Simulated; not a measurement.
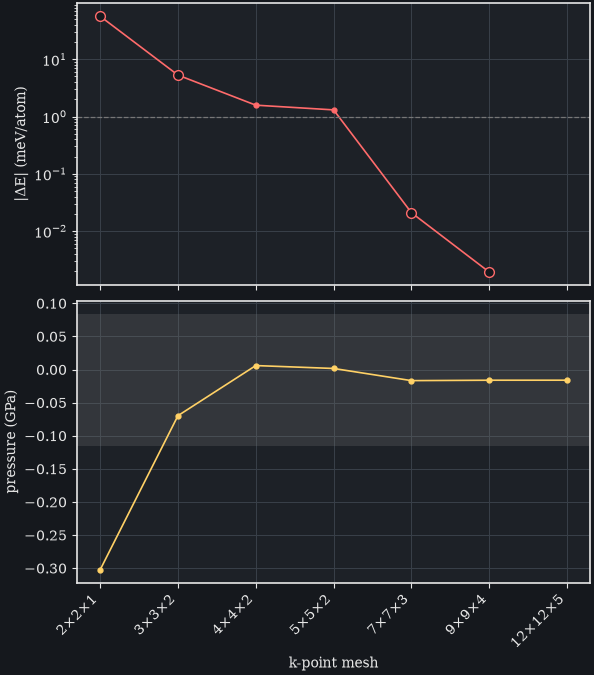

Convergence test: the k-point mesh is varied and all else is held.
I (Cmce, 4 atoms in the cell); DFT, r2SCAN, plane waves (500 eV) with PAW, scalar-relativistic; Fermi–Dirac smearing of 0.05 eV.
ΔE is the free energy less its value at the densest setting, 12×12×5.
Dashed lines or grey bands mark the tolerance: 1 meV/atom and 0.1 GPa.
On logarithmic panels, open markers lie below the reference value and filled ones above.

### What is enough for the free energy to 1 meV/atom?

The free energy is within 1 meV/atom of the densest setting's value from 7×7×3 on. It is off by 56 meV/atom at 2×2×1, 1.6 meV/atom at 4×4×2 and 1.3 meV/atom at 5×5×2.

### And the pressure, to 0.1 GPa?

The pressure is within 0.1 GPa of the densest setting's value from 3×3×2 on. It is −0.30 GPa at 2×2×1 and −0.02 GPa at 12×12×5.

Timing: 7 timed runs behind this (inputs of 4 atoms) took 3.8 to 32 s of wall time each (median 7.3 s), on 2 threads of Intel Xeon Platinum 8375C (Ice Lake). The hosts were shared with other jobs. The program was a development build.
